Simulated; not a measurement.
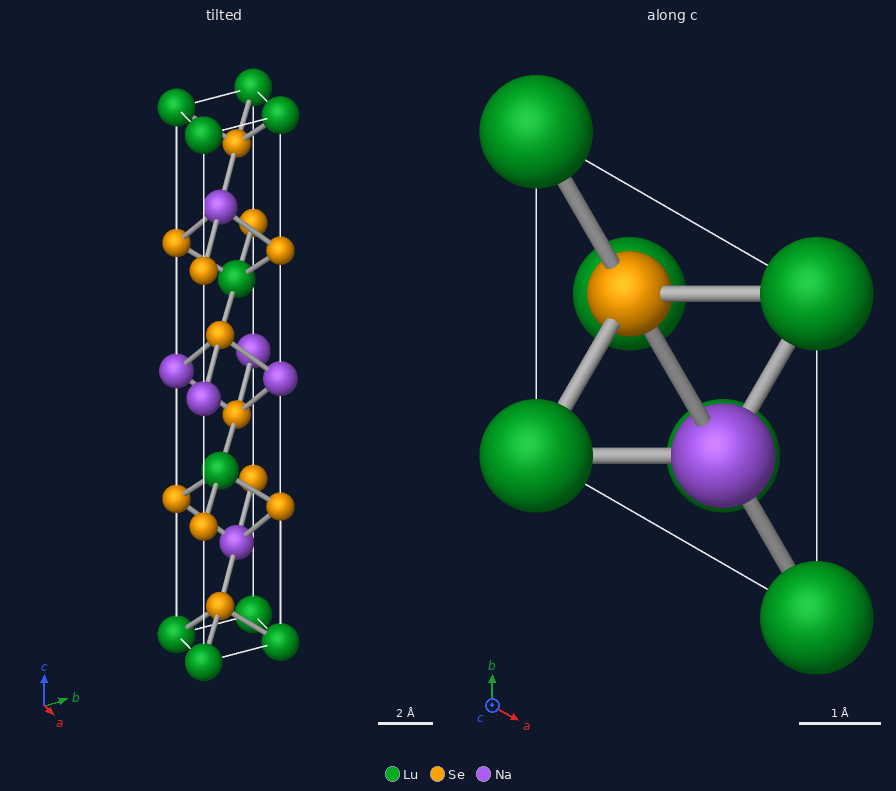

Ball-and-stick representation of a periodic structure, projected slightly off an axis and along the c axis. One conventional unit cell is framed, with atoms on its boundary repeated. Cell: a = 4.03 Å, b = 4.03 Å, c = 20.42 Å, α = 90.00°, β = 90.00°, γ = 120.00°.

Shown is a generated cell, made by putting these elements into a known structure type (the compound may or may not exist in this form), as it stood before any relaxation. It was run through an electronic-structure code as a DFT input.

**Characterise what is shown.**

The stoichiometry is NaLuSe₂. Its lattice is rhombohedral (trigonal R), its space group R-3m (No. 166). In terms of structure types, this is α-NaFeO₂ type. One cell contains 3 Na, 3 Lu, 6 Se, 12 atoms in all. About every Lu there are six Se in an octahedral arrangement at about 2.8 Å. The Se atoms are each bonded to three Lu and three Na in a distorted octahedral arrangement (about 2.8 Å to Lu, 3.0 Å to Na). The neighbours of Na are six Se in a distorted octahedral arrangement at about 3.0 Å. With all bonds counted the structure is a three-dimensional framework. Leaving out the bonds to Na, what remains is LuSe2 layers parallel to (001).

The calculation: DFT, PAW plane waves, r2SCAN, with plane-wave cutoff 500 eV, k-points about 0.26 Å⁻¹ apart, cold smearing of 0.012 eV, no spin polarisation.

**What is the electronic character?**

A semiconductor at this level, with a gap of 2.32 eV on the k-mesh.

**How are the electrons shared out in a Bader analysis?**

Na +0.86 e; Lu +1.93 e; Se -1.39 e.

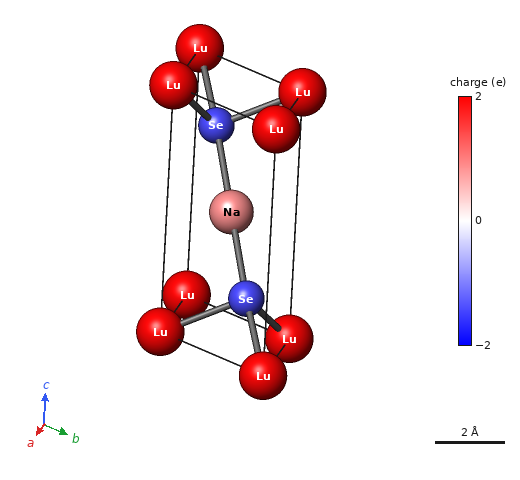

The atoms coloured by those charges. The run's cell of 4 atoms is drawn, so axes and origin can differ from the first picture.

**Is the structure in equilibrium?**

No. The largest force is 0.08 eV/Å, on Se. The pressure is 1.3 GPa, so the cell would expand.

Run time: the run behind this (4 atoms in its input) took 39 s of wall time on one thread (processor not recorded). The program was a development build.
